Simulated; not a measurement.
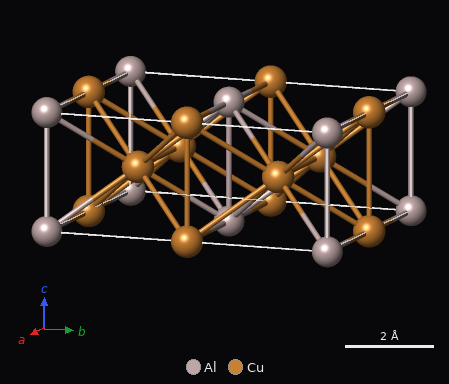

This ball-and-stick model is shown slightly off an axis. Lines trace the edges of the conventional unit cell. Cell: a = 5.32 Å, b = 6.86 Å, c = 2.77 Å, α = 90.00°, β = 90.00°, γ = 90.00°.

Provenance: a structure type filled with these elements by a generator (whether the compound takes this form wasn't checked). Earlier steps of the study, as a rule a relaxation of our own, may have changed the cell and positions, so they can lie some per cent off the listed ones. A calculation with the program used it as input.

### Summary of the structure:

The stoichiometry is AlCu$_{3}$. It is base-centred orthorhombic, space group Cmmm (No. 65). Cell content: 2 Al, 6 Cu, that is 2 formula units. The Al atoms are each bonded to ten Cu and two Al in a distorted cuboctahedral arrangement (about 2.6 to 2.7 Å to Cu, 2.8 Å to Al). Cu takes two kinds of site: 4f with eight Cu and four Al in a distorted cuboctahedral arrangement (about 2.6 to 2.8 Å to Cu, 2.6 Å to Al); 2b with ten Cu and two Al in a distorted cuboctahedral arrangement (about 2.6 to 2.8 Å to Cu, 2.7 Å to Al). The bonds build a three-dimensional framework.

Setup: unnamed code, DFT PBE, scalar-relativistic, plane waves, PAW; a cutoff energy of 420 eV, k-points about 0.13 Å⁻¹ apart, Gaussian smearing of 0.1 eV, no spin polarisation.

### Metal or not?

No gap: in this calculation bands cross the Fermi level.

### How charged are the atoms, by the Bader scheme?

Al +1.27 e; Cu -0.55 to -0.16 e.

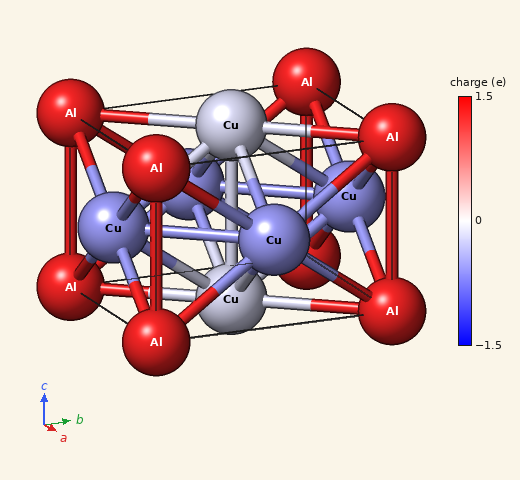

The atoms coloured by those charges. The run's cell of 4 atoms is drawn, so axes and origin can differ from the first picture.

### Has the structure come to rest?

Yes. All forces vanish to within 0.01 eV/Å. The pressure is 0.0 GPa, close to zero.

Time and hardware: the PBE single point behind this (4 atoms in its input) needed 84 s of wall time on one thread of Intel Xeon 6975P-C (Granite Rapids), with a peak memory of 1.2 GiB. Command: `dft run input.yaml --threads 1 --pin off --max-ram 2560MiB --backend cpu --events-out ev --progress --plain --runs-dir out`. The host was shared, so the time is rough. The program was a development build.
